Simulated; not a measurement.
SnF4

Input file:

```
crystal:
  lattice:
    - [4.3641482641, -3.3117454631, -0.6809901881]
    - [4.3641482641, 3.3117454631, -0.6809901881]
    - [-4.6487143216, 0.0, 5.0887029007]
  atoms:
    - { symbol: Sn, position: [0.2499993994, 0.7500006006, 0.0] }
    - { symbol: Sn, position: [0.7500006006, 0.2499993994, 0.0] }
    - { symbol: F, position: [0.27768138, 0.27768138, 0.7776850306] }
    - { symbol: F, position: [0.72231862, 0.72231862, 0.2223149694] }
    - { symbol: F, position: [0.2223201086, 0.2223201086, 0.2223164589] }
    - { symbol: F, position: [0.7776798914, 0.7776798914, 0.7776835411] }
    - { symbol: F, position: [0.7500021734, 0.2500011004, 0.2752679433] }
    - { symbol: F, position: [0.7499988996, 0.2499978266, 0.7247320567] }
    - { symbol: F, position: [0.2499978266, 0.7499988996, 0.7247320567] }
    - { symbol: F, position: [0.2500011004, 0.7500021734, 0.2752679433] }
kpoints:
  mp_grid: { grid: [8, 8, 8] }
  band_path:
    path:
      - [0.0, 0.0, 0.0]
      - [0.4999999999, 0.4999999999, -0.9999999999]
      - [0.4106716041, 0.4106716041, -0.9999963222]
      - [-0.410681897, -0.410681897, 1.69079e-05]
      - [0.089318103, -0.910681897, 1.69079e-05]
      - [0.9106716041, -0.0893283959, -0.9999963222]
      - [-5.1464e-06, -5.1464e-06, -0.4999897071]
      - [0.4999948536, -0.5000051464, -0.4999897071]
    npoints: 1
hamiltonian:
  xc: r2scan
  dispersion: rvv10
scf:
  occupations: { method: fermi_dirac, width: 0.03 }
  n_extra_bands: 6
output:
  forces: true
  stress: true
  eigenvalues: true
  write_density: true
  write_potential: true
  elf: true
  volumetric_format: npy
```

Launched as:

```sh
dft run input.yaml --threads 2 --pin off --max-ram 20275MiB --backend cpu --events-out ev --progress --plain --runs-dir out
```

Space group Cmmm (the run itself found P2/m); a cell that goes back to a database of computed crystals (as listed there, or changed since), not necessarily the ambient phase; started from the NbCl4-12 prototype, which need not be the ambient phase.

Level of theory: DFT, r2SCAN+rVV10, plane waves, PAW.

The density is the valence pseudo-density of a PAW calculation; it isn't the true density close to the nuclei.

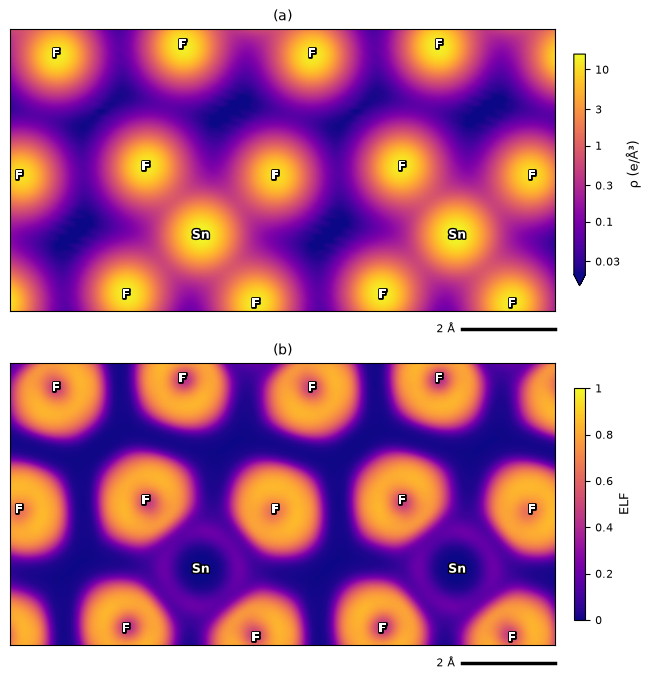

Figure 1. (a) valence electron density; (b) electron localisation function on the (100) plane of the calculation cell.

Question: What does the map show?

Answer:
- The plane passes through Sn and F nuclei.
- Sn–F (1.90 Å): ρ at the midpoint is about 0.9 e/Å³; the ELF peaks at about 0.75 in the valence shell of F, 0.6 Å from its nucleus, and is about 0.25 at the midpoint (no localised pair shows between them).
- Sn–F (2.06 Å): ρ is about 0.58 e/Å³ halfway; the ELF peaks at about 0.80 in the valence shell of F, 0.6 Å from its nucleus, and is about 0.15 at the midpoint: no shared electron pair shows on this line.
- Between the atoms the lowest density in this plane is 0.01 e/Å³.
- The ELF also peaks beside F, away from the bonds: lone-pair regions.

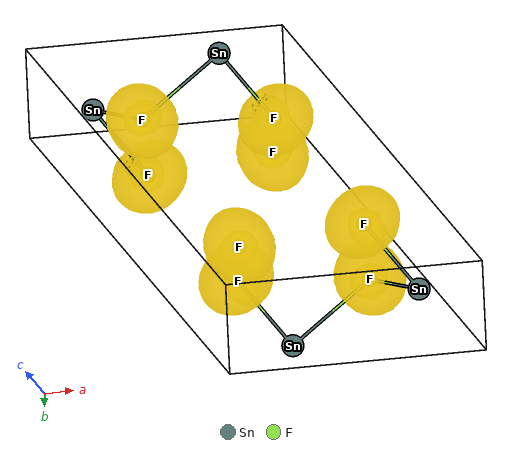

Figure 2. Isosurface of the ELF at 0.75 (yellow), seen at an oblique angle. Only the valence region is drawn (cores and ρ < 0.01 e/Å³ removed). Sticks mark near contacts.

Question: Where are the electrons localised?

Answer: The ELF exceeds this value in eight regions wrapped around F (the valence shell of each), counted in one cell of 10 atoms. Any copies at cell faces, edges or corners count once.

Question: Does the calculation make it a metal, or give it a gap?

Answer: It is gapped, with a Kohn–Sham gap of 4.3 eV at the computed k-points (the band edges may lie off the mesh, which would make the gap smaller).

Run time: the r2SCAN+rVV10 single point behind this (10 atoms in its input) took 50 s of wall time on 2 threads of AMD EPYC 7R13 (Zen 3), with a peak memory of 1.7 GiB. The host was shared, so the time is rough. The program was a development build.
